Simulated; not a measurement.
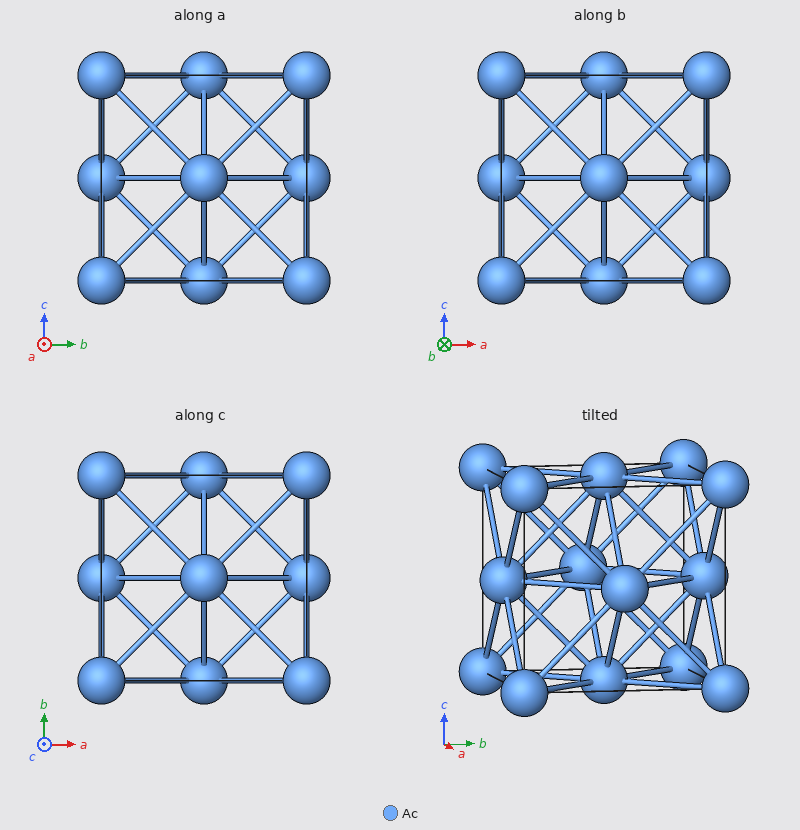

A ball-and-stick rendering, viewed along the a axis, along the b axis, along the c axis and slightly off an axis. The wireframe shows the conventional unit cell.

Lattice parameters: a = 5.6699 Å, b = 5.6699 Å, c = 5.6699 Å, α = 90.000°, β = 90.000°, γ = 90.000°.

From the views, write a CIF with its space group and independent sites.

Answer.
```cif
data_structure
_symmetry_space_group_name_H-M 'F m -3 m'
_symmetry_Int_Tables_number 225
_cell_length_a 5.6699
_cell_length_b 5.6699
_cell_length_c 5.6699
_cell_angle_alpha 90.000
_cell_angle_beta 90.000
_cell_angle_gamma 90.000
_cell_volume 182.28
loop_
_atom_site_label
_atom_site_type_symbol
_atom_site_symmetry_multiplicity
_atom_site_Wyckoff_symbol
_atom_site_fract_x
_atom_site_fract_y
_atom_site_fract_z
_atom_site_occupancy
Ac1 Ac 4 a 0.0000 0.0000 0.0000 1
```

Provenance: the standard structure of this element. The cell was then set to another volume. It was the input of a calculation with the program.

Time and hardware: the PBE single point behind this took 0.67 s (wall time) on 8 threads of Intel Xeon Platinum 8488C (Sapphire Rapids), with a peak memory of 0.56 GiB. The host was shared, and the program was a development build.
